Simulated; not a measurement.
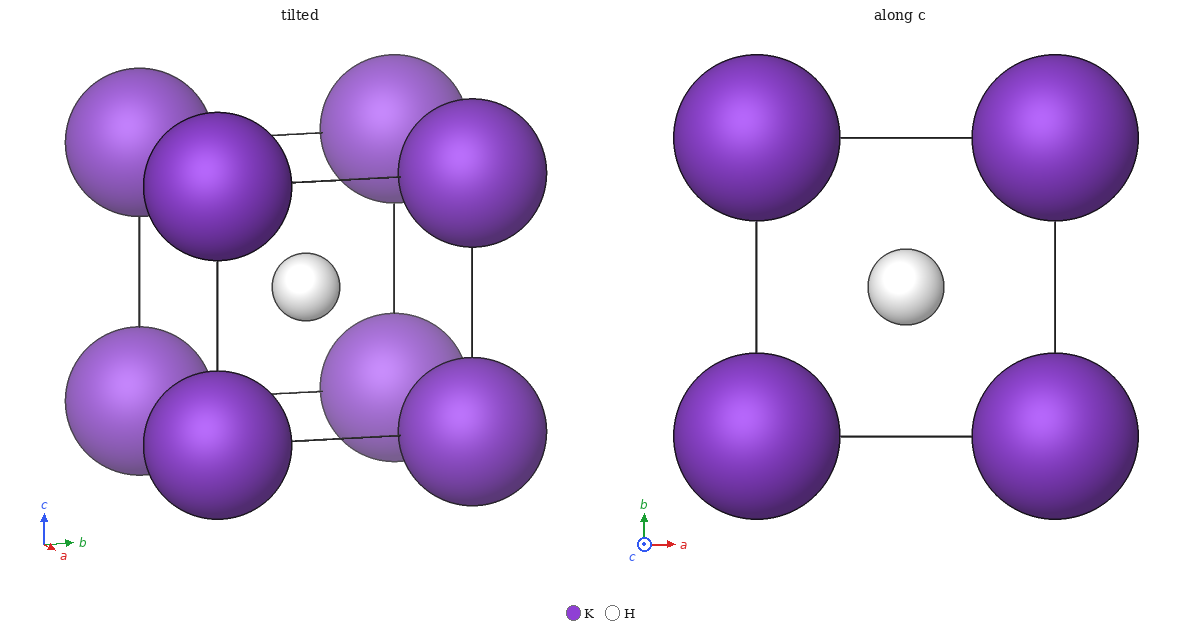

An orthographic spheres-only view of the structure, slightly off an axis and along the c axis. The wireframe shows the unit cell.

KH, a = 3.415 Å, b = 3.415 Å, c = 3.364 Å, α = 90.00°, β = 90.00°, γ = 90.00°. Strictly the space group is P4/mmm (No. 123, within 0.01 Å). It is a distorted form of a primitive cubic structure, space group Pm-3m (No. 221) within 0.25 Å: caesium chloride (CsCl, B2) type. Its origin is a structure type filled with these elements by a generator (whether the compound takes this form wasn't checked). The cell was then strained or its atoms displaced on purpose. It went into a calculation with the program.

This one geometry was computed with an electronic-structure code (DFT, plane waves, PAW) at three levels of theory: PBE, r2SCAN and HSE06. It was relaxed with r2SCAN and then strained.

### How does the band gap change with the level of theory?

PBE: a gap of 2.19 eV, indirect; r2SCAN: a gap of 2.74 eV, indirect; HSE06: a gap of 3.12 eV, indirect.

### Collect the results in a table.

| level | cutoff (eV) | k-mesh of the run's cell | gap (eV) | pressure (GPa) |
| --- | --- | --- | --- | --- |
| PBE | 420 | 8×8×8 | 2.19 | 0.2 |
| r2SCAN | 500 | 8×8×8 | 2.74 | -0.5 |
| HSE06 | 420 | 6×6×6 | 3.12 | -0.1 |

Gaps are taken on the k-mesh, the band path or extra points of each run.

Wall-clock times with 2 atoms in the input: PBE single point, 2.9 s; r2SCAN single point, 4.7 s; HSE06 single point, 76 s. They ran on 4 threads (processor not recorded). Launch command: `dft run input.yaml --threads 4 --pin off --max-ram 3686MiB --backend cpu --events-out ev --progress --plain --runs-dir out`. The times give a sense of scale, and aren't a controlled comparison. The program was a development build.
